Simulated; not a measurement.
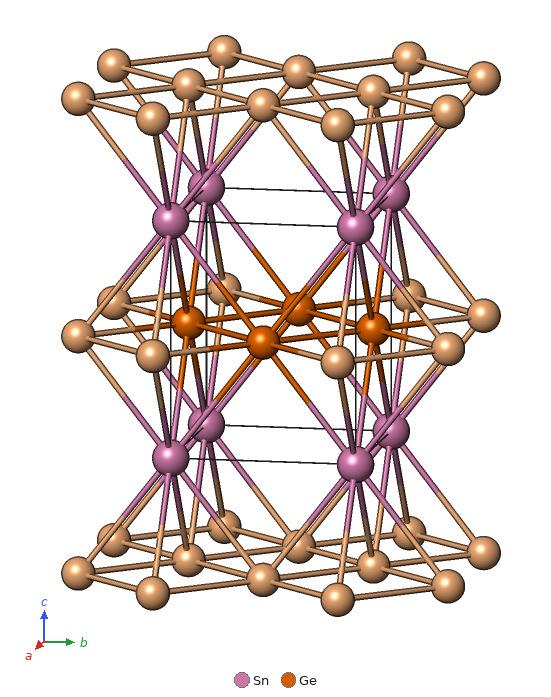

This ball-and-stick model is shown slightly off an axis. Thin lines show the conventional unit cell, with boundary atoms drawn in all their periodic places. Periodic images bonded to atoms of the box are shown as well, in fainter colours. Cell: a = 3.84 Å, b = 3.84 Å, c = 4.93 Å, α = 90.00°, β = 90.00°, γ = 90.00°.

Its origin is a random cell made by a generator, so it need not be a real form of the compound. Earlier steps of the study, as a rule a relaxation of our own, may have changed the cell and positions, so they can lie some per cent off the listed ones. It went into a calculation with the program.

**Summary of the structure:**

It has the composition SnGe$_{2}$. Space group P4/mmm (No. 123), lattice primitive tetragonal. Cell content: 1 Sn, 2 Ge, that is 1 formula unit. By the bonds in the drawing, the coordination numbers are Sn 8 and Ge 8.

All computed values are from the program, DFT PBE, scalar-relativistic, plane waves, PAW. Settings: a basis cut at 420 eV, k-mesh 12×12×12, Gaussian smearing of 0.1 eV, no spin polarisation.

**Metal or not?**

No gap: in this calculation bands cross the Fermi level.

**Give the Bader charge of each element.**

Sn +0.27 e; Ge -0.14 e.

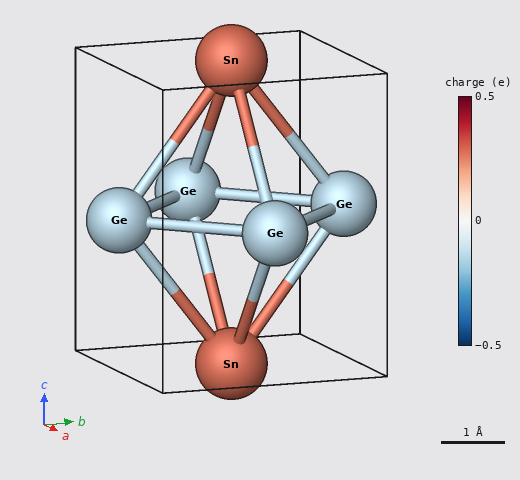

The atoms coloured by those charges. The run's cell of 3 atoms is drawn, so axes and origin can differ from the first picture.

**Do the forces and the stress vanish for this geometry?**

Yes. All forces vanish to within 0.01 eV/Å. The pressure is 0.0 GPa, close to zero.

The PBE single point behind this (3 atoms in its input) took 2.1 min on one thread of Intel Xeon at 2.5 GHz (Skylake/Cascade Lake), with a peak memory of 0.68 GiB. Launch command: `dft run input.yaml --threads 1 --pin off --max-ram 2560MiB --backend cpu --events-out ev --progress --plain --runs-dir out`. The host was shared with other jobs. The program was a development build.
